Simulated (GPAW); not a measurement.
## Screening of a field by Zr2C(OH)2 MXene monolayer

Wanted: the out-of-plane polarisability of Zr2C(OH)2 MXene monolayer.

Method: GPAW, PAW setups; layer in a repeated cell with vacuum, relaxation of atoms and in-plane cell, in the first sound run; inputs show where later runs differ, in GPAW 26.7.0.

## (1) Starting point

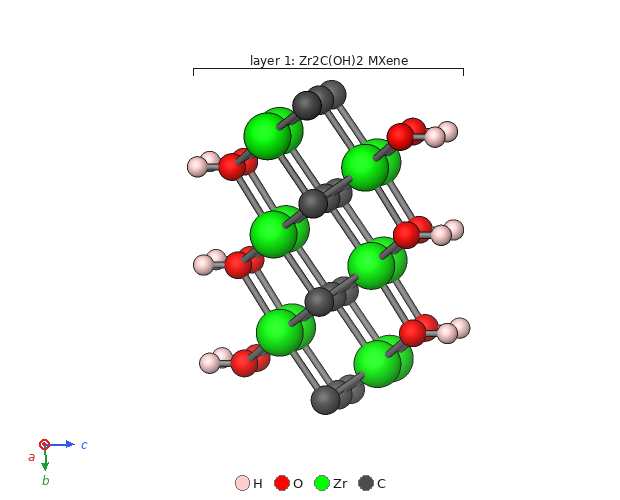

Start, viewed from the side, with the c axis across the page; hydrogen pink, oxygen red, zirconium green, carbon dark grey. 2×3×1 cells are drawn. Some periodic images of atoms are drawn too.

The cell holds 7 atoms: 2 H, 2 O, 2 Zr and 1 C. Cell: a = 3.289 Å, b = 3.289 Å, c = 24.913 Å, α = 90.0°, β = 90.0°, γ = 120.0°. Vacuum lies along c.

Coordinates:

```cif
data_structure
_symmetry_space_group_name_H-M 'P 1'
_symmetry_Int_Tables_number 1
_cell_length_a 3.2890
_cell_length_b 3.2890
_cell_length_c 24.9129
_cell_angle_alpha 90.000
_cell_angle_beta 90.000
_cell_angle_gamma 120.000
_cell_volume 233.39
loop_
_atom_site_label
_atom_site_type_symbol
_atom_site_fract_x
_atom_site_fract_y
_atom_site_fract_z
_atom_site_occupancy
H1 H 0.33333 0.66667 0.36126 1
O2 O 0.33333 0.66667 0.40060 1
Zr3 Zr 0.66667 0.33333 0.44791 1
C4 C 0.00000 0.00000 0.50000 1
Zr5 Zr 0.33333 0.66667 0.55209 1
O6 O 0.66667 0.33333 0.59941 1
H7 H 0.66667 0.33333 0.63874 1
```

## (2) Relaxing the atoms

The atoms are relaxed first, since the surface dipole, and with it the work function, follows the positions of the outer layers.

Input file run.py:

```python
import json
import numpy as np
from ase import Atoms
from ase.filters import FrechetCellFilter
from ase.optimize import BFGS
from gpaw import GPAW, PW

slab = Atoms(
    ['H', 'O', 'Zr', 'C', 'Zr', 'O', 'H'],
    positions=[
        [-0.00000, 1.89891, 9.00000],
        [-0.00000, 1.89891, 9.98000],
        [1.64450, 0.94945, 11.15872],
        [0.00000, 0.00000, 12.45647],
        [-0.00000, 1.89891, 13.75423],
        [1.64450, 0.94945, 14.93295],
        [1.64450, 0.94945, 15.91295]],
    cell=[[3.289, 0.0, 0.0], [-1.6445, 2.84836, 0.0], [0.0, 0.0, 24.9129]],
    pbc=[True, True, True])

slab.calc = GPAW(mode=PW(600), xc='PBE', kpts={'size': (12, 12, 1), 'gamma': True},
                 occupations={'name': 'fermi-dirac', 'width': 0.05}, nbands='160%',
                 convergence={'density': 1e-05}, maxiter=200,
                 symmetry={'tolerance': 1e-3}, txt='slab.txt')
result = {}
# The in-plane cell is free; stress needs a cell that repeats along all three vectors
path = []
opt = BFGS(FrechetCellFilter(slab, mask=[1, 1, 0, 0, 0, 1]), maxstep=0.2)
opt.attach(lambda: path.append((slab.get_potential_energy(), slab.positions.tolist(), slab.get_forces().tolist())))
result['relaxed'] = bool(opt.run(fmax=0.02, steps=45))
result['path'] = path
result['cell'] = slab.cell.tolist()
print('in-plane lattice', slab.cell.cellpar().round(4)[[0, 1, 5]])
energy = slab.get_potential_energy()
fermi = slab.calc.get_fermi_level()
v = slab.calc.get_electrostatic_potential().mean((0, 1)) - fermi
n = slab.calc.get_pseudo_density().mean((0, 1))
L = slab.cell[2, 2]
z = np.arange(len(v)) * L / len(v)
low, high = slab.positions[:, 2].min(), slab.positions[:, 2].max()
below, above = np.interp([low - 6.8, high + 6.8], z, v)
slopes = [np.interp(x, z, np.gradient(v, z)) for x in (low - 6.8, high + 6.8)]
eps = np.array([[slab.calc.get_eigenvalues(k, s) for k in range(len(slab.calc.get_ibz_k_points()))]
                for s in range(slab.calc.get_number_of_spins())]) - fermi
top, bottom = eps[eps < 0].max(), eps[eps > 0].min()
dipole = slab.get_dipole_moment()[2]
print(f'energy {energy:.4f} eV, Fermi level {fermi:.4f} eV, dipole {dipole:.5f} e A')
print(f'potential 6.8 A off the faces, from the Fermi level: lower {below:.4f} eV, upper {above:.4f} eV')
print(f'slope of the potential there: lower {slopes[0]:.5f}, upper {slopes[1]:.5f} eV/A')
print(f'nearest levels on the mesh: {top:.4f} and {bottom:.4f} eV')
print('magnetic moment', round(slab.get_magnetic_moment(), 3))
result.update(energy=energy, fermi=fermi, dipole=dipole, below=below, above=above, slopes=slopes, edges=[top, bottom],
              z=z.tolist(), v=v.tolist(), n=n.tolist(), positions=slab.positions.tolist(),
              forces=slab.get_forces(apply_constraint=False).tolist(), moments=slab.get_magnetic_moments().tolist())
json.dump(result, open('result.json', 'w'))
```

On the command line:

```sh
$ OMP_NUM_THREADS=1 OPENBLAS_NUM_THREADS=1 python run.py
```

Log:

```text
Step          Energy          fmax
BFGS:    0      -50.803239        2.600543
BFGS:    1      -50.998114        1.369820
BFGS:    2      -51.100347        0.410896
BFGS:    3      -51.109708        0.303216
BFGS:    4      -51.145638        0.406109
BFGS:    5      -51.161810        0.266440
BFGS:    6      -51.166809        0.121579
BFGS:    7      -51.166779        0.125938
BFGS:    8      -51.166059        0.119442
BFGS:    9      -51.163554        0.144696
BFGS:   10      -51.158816        0.164458
BFGS:   11      -51.153582        0.104402
BFGS:   12      -51.152174        0.030314
BFGS:   13      -51.152725        0.003785
in-plane lattice [  3.2769   3.2769 120.    ]
energy -51.1413 eV, Fermi level 1.5448 eV, dipole 0.00079 e A
potential 6.8 A off the faces, from the Fermi level: lower 2.0999 eV, upper 2.0974 eV
slope of the potential there: lower -0.00017, upper 0.00138 eV/A
nearest levels on the mesh: -0.0139 and 0.0003 eV
magnetic moment 0.0
```

Elapsed: 22 min, on 1 thread of Arm Neoverse V1, shared host; peak memory 0.52 GiB.

Numbers from this step:

```
dipole along the normal                    : 7.86e-4 e·Å
levels nearest the Fermi level on the mesh : -0.01389, 3.33e-4 eV from the Fermi level
```

The electrostatic potential energy of an electron (without an applied field's), less the Fermi level, planar mean oscillates, so the rows of the table below give means over windows of 1.73 Å about each position, cut where the curve ends. Its maxima inside the range that stand out by 2 % of the span (Å: eV): 9.2: -0.278, 10.3: -5.88, 12.0: -7.62, 12.9: -7.62, 14.6: -5.89, 15.7: -0.288. Its minima: 8.8: -1.15, 9.9: -9.79, 11.2: -22.3, 12.5: -11.2, 13.8: -22.3, 15.1: -9.80, 16.1: -1.16.

Table of electrostatic potential energy of an electron (without an applied field's), less the Fermi level, planar mean by z; means over each step:

```
z (Å)  electrostatic potential energy of an electron (without an applied field's), less the Fermi level, planar mean (eV)
 0.86                                                                                                                2.10
 2.59                                                                                                                2.10
 4.32                                                                                                                2.09
 6.05                                                                                                                1.98
 7.78                                                                                                                1.13
 9.51                                                                                                               -4.14
11.24                                                                                                               -14.4
12.97                                                                                                               -12.9
14.70                                                                                                               -9.21
16.43                                                                                                               0.170
18.16                                                                                                                1.81
19.89                                                                                                                2.06
21.62                                                                                                                2.09
23.35                                                                                                                2.10
```

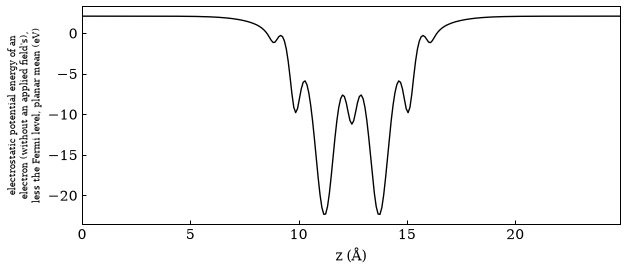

Electrostatic potential energy of an electron (without an applied field's), less the Fermi level, planar mean, plotted against z.

The pseudo valence density, planar mean oscillates, so the rows of the table below give means over windows of 1.38 Å about each position, cut where the curve ends. Its maxima inside the range that stand out by 2 % of the span (Å: e/Å³): 9.9: 0.824, 11.2: 1.16, 13.7: 1.16, 15.1: 0.824. Its minima: 10.6: 0.434, 12.8: 0.517, 14.4: 0.434.

Table of pseudo valence density, planar mean by z; means over each step:

```
z (Å)  pseudo valence density, planar mean (e/Å³)
 3.45                                      4.0e-5
 4.83                                      2.3e-4
 6.21                                     0.00106
 7.59                                     0.00687
 8.97                                       0.222
10.35                                       0.650
11.73                                       0.742
13.11                                       0.714
14.49                                       0.668
15.87                                       0.258
17.25                                     0.00832
18.63                                     0.00114
20.01                                      2.5e-4
21.39                                      4.5e-5
```

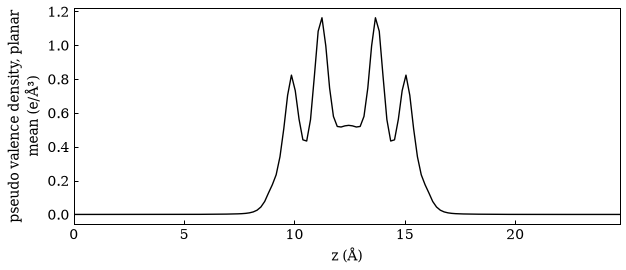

Pseudo valence density, planar mean, plotted against z.

The relaxation lowered the energy of the cell by 0.347 eV (energies extrapolated to zero smearing; the optimiser's log prints free energies). The largest force left on a free atom is 0.0038 eV/Å.

## (3) The slab's potential

The work function is the vacuum plateau of the electrostatic potential less the Fermi level; a dipole layer lets the two faces have plateaus of their own.

This step: GPAW, PAW setups; slab in vacuum (GPAW 26.7.0).

The cell differs from the one that the last finished run ended in (c 24.913 → 25.182 Å).

Input file run.py:

```python
import json
import numpy as np
from ase import Atoms
from gpaw import GPAW, PW

slab = Atoms(
    ['H', 'O', 'Zr', 'C', 'Zr', 'O', 'H'],
    positions=[
        [-0.00000, 1.89192, 9.00000],
        [-0.00000, 1.89192, 9.97622],
        [1.63844, 0.94595, 11.33937],
        [-0.00000, 0.00000, 12.59094],
        [-0.00000, 1.89192, 13.84251],
        [1.63844, 0.94595, 15.20567],
        [1.63844, 0.94595, 16.18189]],
    cell=[[3.27688, -0.0, 0.0], [-1.63844, 2.83787, 0.0], [0.0, 0.0, 25.1819]],
    pbc=[True, True, False])

slab.calc = GPAW(mode=PW(500), xc='PBE', kpts={'size': (12, 12, 1), 'gamma': True},
                 occupations={'name': 'fermi-dirac', 'width': 0.05}, nbands='160%',
                 convergence={'density': 1e-05}, maxiter=200,
                 poissonsolver={'dipolelayer': 'xy'},
                 symmetry={'tolerance': 1e-3}, txt='slab.txt')
result = {}
energy = slab.get_potential_energy()
fermi = slab.calc.get_fermi_level()
v = slab.calc.get_electrostatic_potential().mean((0, 1)) - fermi
n = slab.calc.get_pseudo_density().mean((0, 1))
L = slab.cell[2, 2]
z = np.arange(len(v)) * L / len(v)
low, high = slab.positions[:, 2].min(), slab.positions[:, 2].max()
below, above = np.interp([low - 6.8, high + 6.8], z, v)
slopes = [np.interp(x, z, np.gradient(v, z)) for x in (low - 6.8, high + 6.8)]
eps = np.array([[slab.calc.get_eigenvalues(k, s) for k in range(len(slab.calc.get_ibz_k_points()))]
                for s in range(slab.calc.get_number_of_spins())]) - fermi
top, bottom = eps[eps < 0].max(), eps[eps > 0].min()
dipole = slab.get_dipole_moment()[2]
print(f'energy {energy:.4f} eV, Fermi level {fermi:.4f} eV, dipole {dipole:.5f} e A')
print(f'potential 6.8 A off the faces, from the Fermi level: lower {below:.4f} eV, upper {above:.4f} eV')
print(f'slope of the potential there: lower {slopes[0]:.5f}, upper {slopes[1]:.5f} eV/A')
print(f'nearest levels on the mesh: {top:.4f} and {bottom:.4f} eV')
print('magnetic moment', round(slab.get_magnetic_moment(), 3))
result.update(energy=energy, fermi=fermi, dipole=dipole, below=below, above=above, slopes=slopes, edges=[top, bottom],
              z=z.tolist(), v=v.tolist(), n=n.tolist(), positions=slab.positions.tolist(),
              forces=slab.get_forces(apply_constraint=False).tolist(), moments=slab.get_magnetic_moments().tolist())
json.dump(result, open('result.json', 'w'))
```

Log:

```text
energy -50.4054 eV, Fermi level 1.5041 eV, dipole -0.00025 e A
potential 6.8 A off the faces, from the Fermi level: lower 2.0991 eV, upper 2.1040 eV
slope of the potential there: lower -0.00100, upper 0.00100 eV/A
nearest levels on the mesh: -0.0008 and 0.0065 eV
magnetic moment 0.0
```

Elapsed: 1.8 min, on 1 thread; peak memory 0.32 GiB.

This step gave:

```yaml
dipole_along_the_normal: -2.48e-4 e·Å
levels_nearest_the_fermi_level_on_the_mesh: -7.89e-4, 0.006506 eV from the Fermi level
upper_work_function: 2.104 eV
lower_work_function: 2.099 eV
```

The electrostatic potential energy of an electron (without an applied field's), less the Fermi level, planar mean oscillates, so the rows of the table below give means over windows of 1.77 Å about each position, cut where the curve ends. Its maxima inside the range that stand out by 2 % of the span (Å: eV): 9.3: -0.293, 10.4: -5.93, 12.2: -7.68, 13.0: -7.68, 14.7: -5.92, 15.9: -0.288. Its minima: 9.0: -1.15, 10.0: -9.78, 11.4: -22.3, 12.6: -11.2, 13.8: -22.3, 15.2: -9.78, 16.2: -1.14.

Table of electrostatic potential energy of an electron (without an applied field's), less the Fermi level, planar mean by z; means over each step:

```
z (Å)  electrostatic potential energy of an electron (without an applied field's), less the Fermi level, planar mean (eV)
 0.89                                                                                                                2.10
 2.66                                                                                                                2.10
 4.43                                                                                                                2.09
 6.20                                                                                                                1.97
 7.97                                                                                                                1.05
 9.74                                                                                                               -4.45
11.51                                                                                                               -14.4
13.28                                                                                                               -14.0
15.05                                                                                                               -7.01
16.82                                                                                                               0.471
18.59                                                                                                                1.90
20.36                                                                                                                2.08
22.13                                                                                                                2.10
23.90                                                                                                                2.10
```

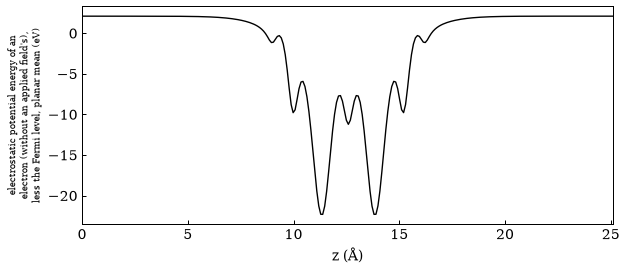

Electrostatic potential energy of an electron (without an applied field's), less the Fermi level, planar mean, plotted against z.

The pseudo valence density, planar mean oscillates, so the rows of the table below give means over windows of 1.31 Å about each position, cut where the curve ends. Its maxima inside the range that stand out by 2 % of the span (Å: e/Å³): 10.1: 0.803, 11.4: 1.16, 13.8: 1.16, 15.1: 0.803. Its minima: 10.6: 0.422, 12.1: 0.516, 14.5: 0.422.

The pseudo valence density, planar mean by z; means over each step:

```csv
z (Å),"pseudo valence density, planar mean (e/Å³)"
3.28,2.6e-5
4.58,1.4e-4
5.90,6.6e-4
7.21,0.00265
8.52,0.0577
9.82,0.537
11.13,0.792
12.45,0.537
13.76,0.820
15.06,0.582
16.38,0.113
17.69,0.00418
19.00,8.9e-4
20.31,2.1e-4
21.62,3.9e-5
```

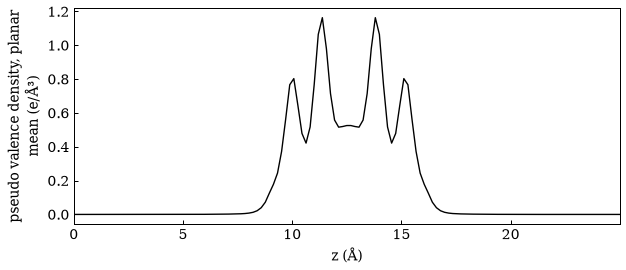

Pseudo valence density, planar mean against z.

Force by atom:

```csv
atom,x (eV/Å),y (eV/Å),z (eV/Å),size
H1,0.000,0.000,-0.105,0.105
O2,0.000,0.000,0.020,0.020
Zr3,0.000,0.000,0.013,0.013
C4,0.000,0.000,0.000,0.000
Zr5,0.000,0.000,-0.013,0.013
O6,0.000,0.000,-0.020,0.020
H7,0.000,0.000,0.105,0.105
```

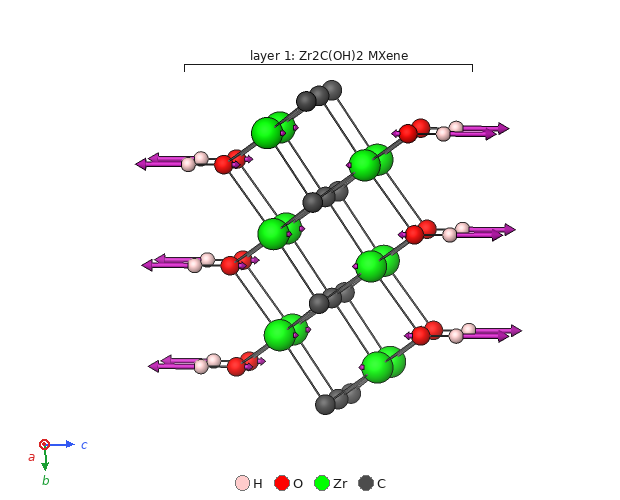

Force as arrows, the longest 0.105 eV/Å. 2×3×1 cells are drawn. Some periodic images of atoms are drawn too.

The potential is flat to 0.001 eV/Å where it is read, so the vacuum is wide enough.

## (4) Field on

A uniform field along the normal polarises the slab; the atoms stay fixed, so this is the electronic response alone.

Changes to run.py since step 3:

```diff
@@ -4,2 +4,3 @@
 from gpaw import GPAW, PW
+from gpaw.external import ConstantElectricField
 
@@ -22,2 +23,3 @@
                  poissonsolver={'dipolelayer': 'xy'},
+                 external=ConstantElectricField(-0.2, [0, 0, 1]),
                  symmetry={'tolerance': 1e-3}, txt='slab.txt')
```

Log:

```text
energy -50.4194 eV, Fermi level 1.4822 eV, dipole -0.13928 e A
potential 6.8 A off the faces, from the Fermi level: lower 0.7975 eV, upper 3.5061 eV
slope of the potential there: lower -0.00068, upper 0.00325 eV/A
nearest levels on the mesh: -0.0012 and 0.0017 eV
magnetic moment 0.0
```

Wall time 7.5 min (1 thread); peak memory 0.69 GiB.

Numbers from this step:

```
dipole along the normal                                         : -0.1393 e·Å
levels nearest the Fermi level on the mesh                      : -0.001223, 0.001726 eV from the Fermi level
potential below the slab, the applied field's own ramp left out : 0.7975 eV from the Fermi level
potential above the slab, the applied field's own ramp left out : 3.506 eV from the Fermi level
```

The electrostatic potential energy of an electron (without an applied field's), less the Fermi level, planar mean oscillates, so the rows of the table below give means over windows of 2 Å about each position, cut where the curve ends. Its maxima inside the range that stand out by 2 % of the span (Å: eV): 9.3: -1.00, 10.4: -6.38, 12.2: -7.75, 13.0: -7.60, 14.7: -5.48, 15.9: 0.408, 24.6: 3.51. Its minima: 9.0: -1.95, 10.0: -10.3, 11.3: -22.6, 12.6: -11.2, 13.8: -22.1, 15.2: -9.23, 16.2: -0.362.

The electrostatic potential energy of an electron (without an applied field's), less the Fermi level, planar mean by z; means over each step:

| z (Å) | electrostatic potential energy of an electron (without an applied field's), less the Fermi level, planar mean (eV) |
| --- | --- |
| 0 | 1.05 |
| 2 | 0.798 |
| 4 | 0.794 |
| 6 | 0.741 |
| 8 | -0.0818 |
| 10 | -6.67 |
| 12 | -13.6 |
| 14 | -13.0 |
| 16 | -1.64 |
| 18 | 2.84 |
| 20 | 3.42 |
| 22 | 3.50 |
| 24 | 3.47 |

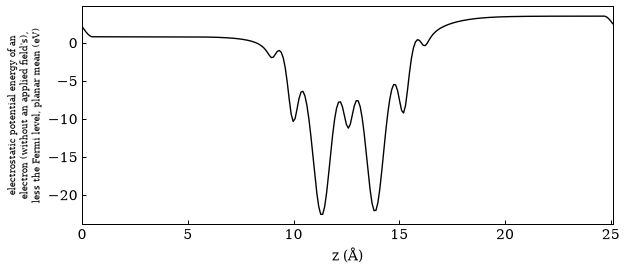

Electrostatic potential energy of an electron (without an applied field's), less the Fermi level, planar mean, plotted against z.

Force by atom:

| atom | x (eV/Å) | y (eV/Å) | z (eV/Å) | size |
| --- | --- | --- | --- | --- |
| H1 | 0.000 | 0.000 | -0.079 | 0.079 |
| O2 | 0.000 | 0.000 | -0.035 | 0.035 |
| Zr3 | 0.000 | 0.000 | 0.056 | 0.056 |
| C4 | 0.000 | 0.000 | -0.008 | 0.008 |
| Zr5 | 0.000 | 0.000 | 0.013 | 0.013 |
| O6 | 0.000 | 0.000 | -0.058 | 0.058 |
| H7 | 0.000 | 0.000 | 0.119 | 0.119 |

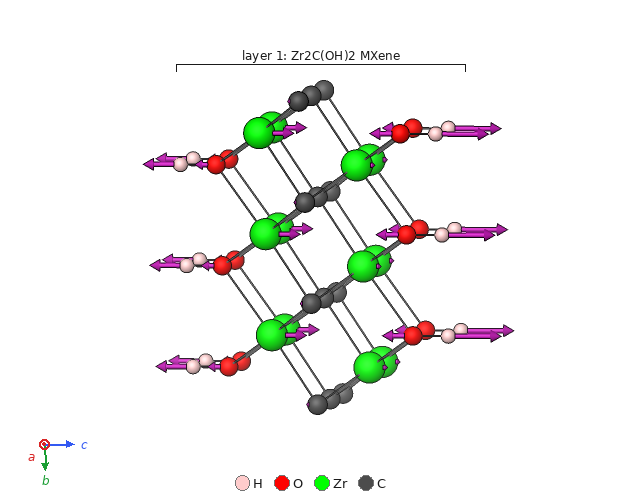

Force as arrows, the longest 0.119 eV/Å. 2×3×1 cells are drawn. Some periodic images of atoms are drawn too.

The dipole is now -0.139 e Å, against -2.5e-4 in the run without a field.

(Part 1 of 2 ends here.)

[Logs are printed without paths, hosts, clocks, repeated set-up lines and the standing remarks that a program may print on its own settings, such as how far it seeks lower states.]

[Hosts, paths, dates, database ids (printed as entryN), source tags and the programs' standing remarks are cut or masked in the printed files.]
